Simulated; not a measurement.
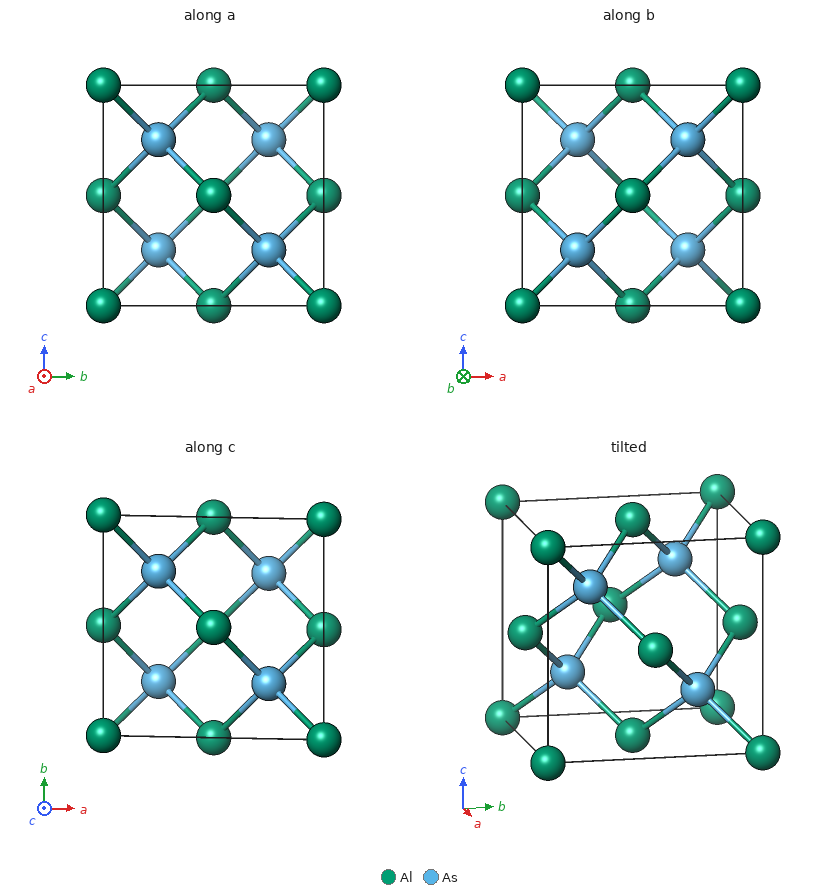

The figure gives a ball-and-stick picture of the atoms, viewed along the a axis, along the b axis, along the c axis and slightly off an axis. The frame is the drawn cell (a repeat of the simulation cell); atoms at its boundary are shown with their periodic copies.

Lattice parameters: a = 5.678 Å, b = 5.678 Å, c = 5.678 Å, α = 90.00°, β = 90.00°, γ = 91.12°. Put a along x and b in the xy plane.

**Reconstruct the structure as a POSCAR file, with free fractional coordinates to two decimals.**

```
Al As
1.0
     5.678    0.000    0.000
    -0.111    5.677    0.000
     0.000    0.000    5.678
Al As
4 4
Direct
  0.00 0.00 0.00
  0.50 0.50 0.00
  0.50 0.00 0.50
  0.00 0.50 0.50
  0.25 0.25 0.25
  0.75 0.75 0.25
  0.75 0.25 0.75
  0.25 0.75 0.75
```

The model was built from a structure type filled with these elements by a generator (whether the compound takes this form wasn't checked). The cell was then strained or its atoms displaced on purpose. It was run through an electronic-structure code as a DFT input.

Timing: the PBE single point behind this (2 atoms in its input) took 1.9 s of wall time on 4 threads (processor not recorded). The program was a development build.
